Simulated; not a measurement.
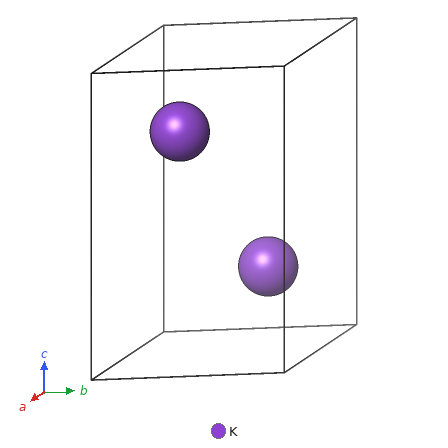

System: K, space group P6_3/mmc (No. 194). The picture shows the conventional cell.

The given structure:
```
K
1.0
     4.83948    0.00000    0.00000
    -2.41974    4.19111    0.00000
     0.00000    0.00000    7.89347
K
2
Direct
  0.33333 0.66667 0.25000
  0.66667 0.33333 0.75000
```

Method: plane-wave DFT, scalar-relativistic PAW made under PBE with cores redone for the functional, no dispersion; the given relaxed cell is scaled uniformly, energy at zero smearing counts from the unscaled cell, pressure at the given Fermi-Dirac smearing is positive in compression. Level: revPBE, no spin polarisation.

```tsv
setting	value
wave cutoff	420 eV
smearing width	0.1 eV
k mesh	9×9×5
```

V(given) is 80.05 Å³/atom.

Predict the energy change per atom against V/V(given). The V/V(given) takes the values 0.88, 0.92, 0.96, 1.00, 1.04, 1.08, 1.12.

A third-order Birch–Murnaghan fit gives V0 = 79.79 Å³/atom, B0 = 3.1 GPa and B′ = 3.7. The energy change per atom is 12.88 meV at V/V(given) 0.88 and 9.81 meV at 1.12; the lowest computed point is at V/V(given) 1.00 (0.00 meV).

```csv
V/V(given),energy change per atom (meV)
0.88,12.88
0.92,5.19
0.96,1.11
1.00,0.00
1.04,1.35
1.08,4.74
1.12,9.81
```

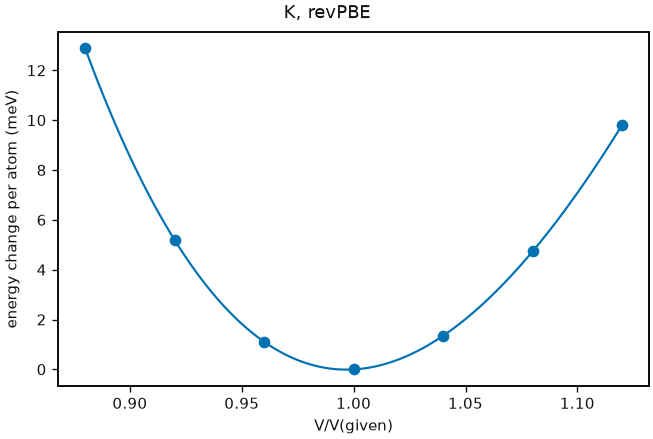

Cost: 7 timed runs behind this (revPBE equation of state; inputs of 2 atoms) took 1.4 to 2.3 s of wall time each (median 1.6 s), on 2 threads (processor not recorded). The program was a development build.
